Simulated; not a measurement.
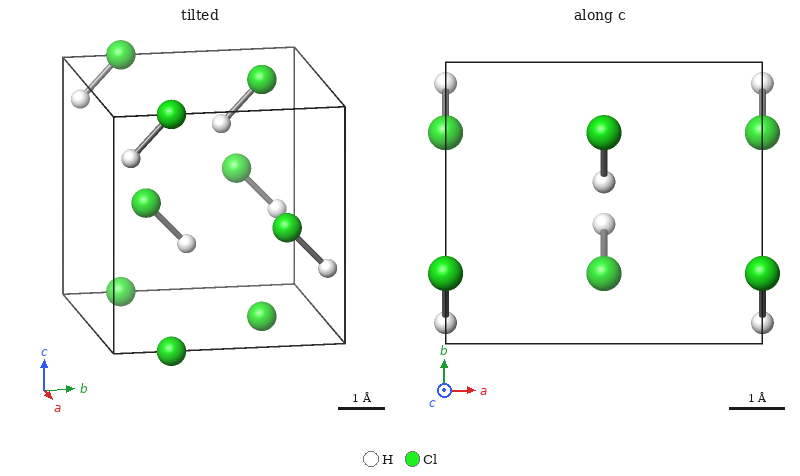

Shown here is a ball-and-stick view of the crystal, taken slightly off an axis and along the c axis. The conventional unit cell is outlined; an atom on or near a face, edge or corner is repeated at each equivalent position. Cell: a = 5.83 Å, b = 5.18 Å, c = 5.35 Å, α = 90.00°, β = 90.00°, γ = 90.00°.

The picture shows a generated cell, made by putting these elements into a known structure type (the compound may or may not exist in this form); the geometry isn't optimised. The program was used for an electronic-structure calculation on it.

Question: What can be read from this drawing?

Answer: It has the composition HCl. It belongs to space group Cmc2_1 (No. 36) and has a base-centred orthorhombic lattice. Cell content 4 H, 4 Cl; Z = 4. The H atoms are each bonded to one Cl at about 1.3 Å. Cl is surrounded by one H at about 1.3 Å. The bonds build separate HCl groups.

All computed values are from the program, DFT, PAW plane waves, PBE. Settings: wavefunction cutoff 420 eV, k-points about 0.24 Å⁻¹ apart, Fermi-Dirac smearing of 0.1 eV, no spin polarisation.

Question: Predict the gap.

Answer: An insulator at this level, with a gap of 5.51 eV on the k-mesh.

Question: List the Bader charges.

Answer: H +0.34 e; Cl -0.34 e.

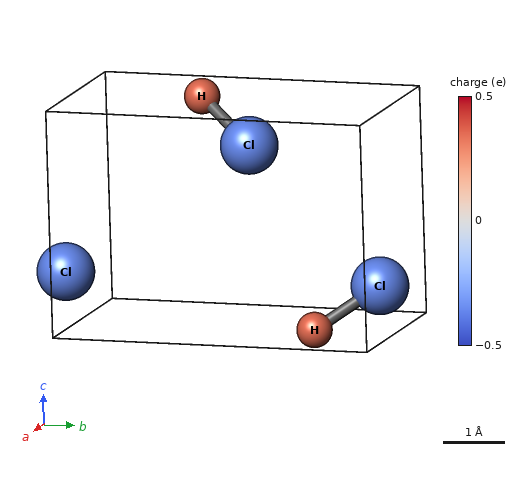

The atoms coloured by those charges. The run's cell of 4 atoms is drawn, so axes and origin can differ from the first picture.

Question: Is the structure in equilibrium?

Answer: No. The largest force is 0.36 eV/Å, on Cl. The pressure is -0.1 GPa, close to zero. The stress isn't hydrostatic: its largest component is 1.0 GPa in size.

Timing: the run behind this (4 atoms in its input) took 35 s of wall time on one thread (processor not recorded). The program was a development build.
